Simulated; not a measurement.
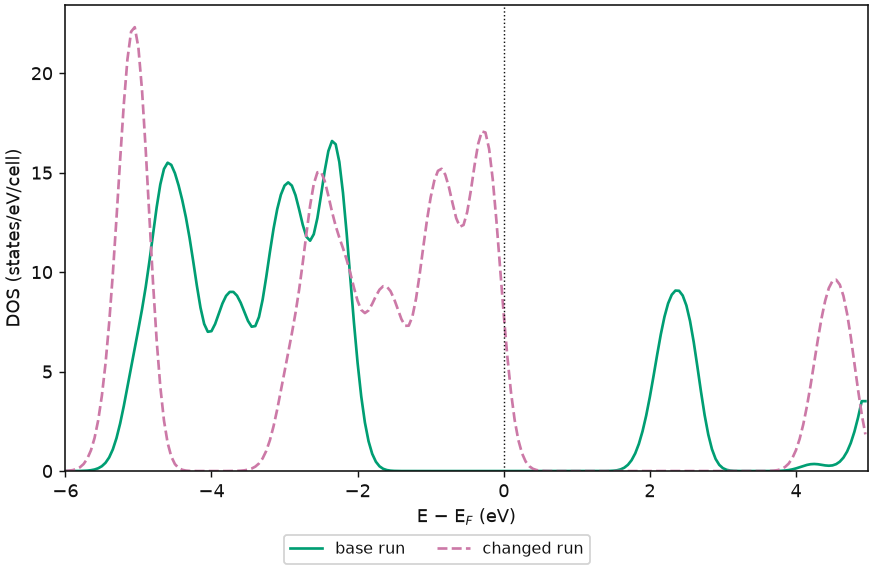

Densities of states of two runs on Cs2ZrCl6, space group Fm-3m (No. 225), 9 atoms in the cell, each from its own Fermi level, built from the levels of each run's k mesh with Gaussians 0.4 eV wide, which blur the band edges.

Input of the base run:

```
crystal:
  lattice:
    - [0.0, 4.926091, 4.926091]
    - [4.926091, 0.0, 4.926091]
    - [4.926091, 4.926091, 0.0]
  atoms:
    - { symbol: Zr, position: [0.0, 0.0, 0.0] }
    - { symbol: Cs, position: [0.25, 0.25, 0.25] }
    - { symbol: Cs, position: [0.75, 0.75, 0.75] }
    - { symbol: Cl, position: [0.765, 0.235, 0.235] }
    - { symbol: Cl, position: [0.235, 0.765, 0.235] }
    - { symbol: Cl, position: [0.235, 0.765, 0.765] }
    - { symbol: Cl, position: [0.765, 0.235, 0.765] }
    - { symbol: Cl, position: [0.235, 0.235, 0.765] }
    - { symbol: Cl, position: [0.765, 0.765, 0.235] }
  symmetry: { tolerance: 0.0003 }
kpoints:
  mp_grid: { grid: [3, 3, 3], shift: [0, 0, 0] }
magnetization:
  spin_polarized: false
scf:
  occupations: { method: fermi_dirac }
hamiltonian:
  pseudopotentials: { kind: paw }
  xc: pbe
basis:
  ecutwfc: 420
output:
  forces: true
  stress: true
  eigenvalues: true
```

Command:
```bash
dft run input.yaml --threads 1 --pin off --max-ram 2560MiB --backend cpu --events-out ev --progress --plain --runs-dir out
```

The second run changes accuracy from the default to high and total_charge from the default to 1.

Q: What do the changes do to the electronic structure?

A: The base run has a gap of 4.05 eV on its mesh; the changed run has no gap on its mesh. Removing an electron puts the Fermi level into the valence band.

On the base run: The structure was built from a prototype or by substitution, so it need not be a known phase. The atoms aren't at rest in this cell (largest force 2.6 eV/Å), so the relaxed material can differ.

Cost: of two timed runs behind this (inputs of 9 atoms), the shorter took 2.4 s of wall time and the longer 4.1 s, on one thread of Intel Xeon Platinum 8488C (Sapphire Rapids). The hosts were shared, and the program was a development build.
